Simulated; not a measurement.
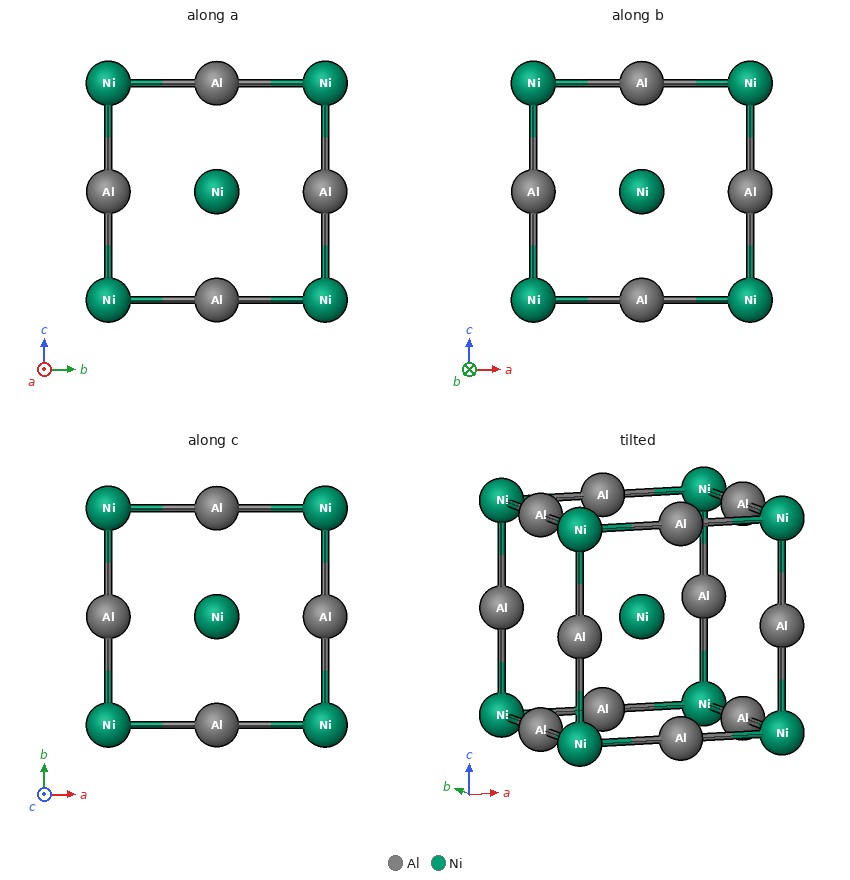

A ball-and-stick rendering, viewed along the a axis, along the b axis, along the c axis and slightly off an axis. The frame is the conventional unit cell; atoms at its boundary are shown with their periodic copies.

Lattice parameters: a = 4.3844 Å, b = 4.3844 Å, c = 4.3844 Å, α = 90.000°, β = 90.000°, γ = 90.000°.

> Reconstruct the structure as a CIF in P1 with every atom of the cell.

```cif
data_structure
_symmetry_space_group_name_H-M 'P 1'
_symmetry_Int_Tables_number 1
_cell_length_a 4.3844
_cell_length_b 4.3844
_cell_length_c 4.3844
_cell_angle_alpha 90.000
_cell_angle_beta 90.000
_cell_angle_gamma 90.000
_cell_volume 84.28
loop_
_atom_site_label
_atom_site_type_symbol
_atom_site_fract_x
_atom_site_fract_y
_atom_site_fract_z
_atom_site_occupancy
Al1 Al 0.5000 0.0000 0.0000 1
Al2 Al 0.0000 0.5000 0.0000 1
Al3 Al 0.0000 0.0000 0.5000 1
Ni1 Ni 0.5000 0.5000 0.5000 1
Ni2 Ni 0.0000 0.0000 0.0000 1
```

Its origin is a random cell made by a generator, so it need not be a real form of the compound. It was relaxed with DFT PBE, scalar-relativistic, plane waves, PAW.

Run time: the PBE cell relaxation behind this (5 atoms in its input) needed 20 s (wall time) on one thread of Arm Neoverse V1, with a peak memory of 0.37 GiB. Launch command: `dft run input.yaml --threads 1 --pin off --max-ram 2560MiB --backend cpu --events-out ev --progress --plain --runs-dir out`. The host was shared, so the time is rough. The program was a development build.
